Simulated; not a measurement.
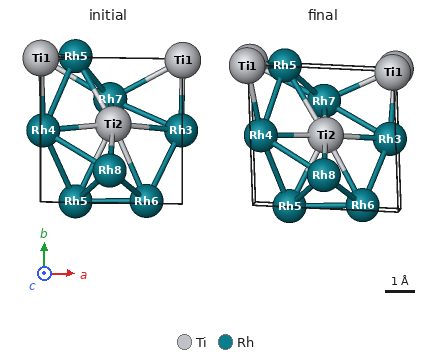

The structure of a crystal of TiRh3 (built on the A15_223 type) (coarse preliminary run) before (left) and after (right) a relaxation, at one scale.

A ball-and-stick model of the cell of the calculation, seen along the c axis.

Case: A15 type (Pm-3n, No. 223); cell x1, atoms moved at random (sigma 0.1 Å) and cell strained at random (1.5 %), then relaxed without symmetry.

Level of theory: DFT PBE, scalar-relativistic, plane waves, PAW. Settings: plane-wave cutoff 420 eV; k-point mesh 6 × 6 × 6; occupations gaussian; smearing width 0.1 eV; no spin polarisation; cell and atoms relaxed; force threshold 0.015 eV/Å; at most 120 steps.

> Summarise the run.

The run was cut off at its time limit before it had confirmed the relaxation, so the last structure need not be the relaxed one. Over 3 geometry steps the energy falls by 139 meV per atom. The largest force component goes from 4 to 0.35 eV/Å. The pressure goes from −0.34 to 0.74 GPa. The largest moves relative to the cell, 0.26 Å, are those of Rh3 and Rh4. Rh3 goes roughly along [−2 0 1]. By element the largest moves are Rh 0.26 Å, Ti 0.21 Å. The volume changes by −1.9 %, with a 4.909 → 5.038 Å (+2.6 %), b 5.019 → 4.870 Å (−3.0 %), c 4.929 → 4.883 Å (−0.9 %), α 90.3° → 93.1°, β 90.0° → 92.1°, γ 90.9° → 94.6°. Near-neighbour distances that change, for instance: Rh4–Rh7 3.118 → 3.577 Å, Rh3–Rh8 3.077 → 3.462 Å, Ti2–Rh7 2.528 → 2.846 Å, Rh3–Rh7 2.824 → 3.121 Å. The space group stays P1 (No. 1).

The PBE cell relaxation behind this (8 atoms in its input) was stopped at its time limit after 6.9 min of wall time on one thread of Arm Neoverse V2, with a peak memory of 0.92 GiB. Launch command: `dft run input.yaml --threads 1 --pin off --max-ram 2560MiB --backend cpu --events-out ev --progress --plain --runs-dir out`. The host was shared with other jobs. The program was a development build.
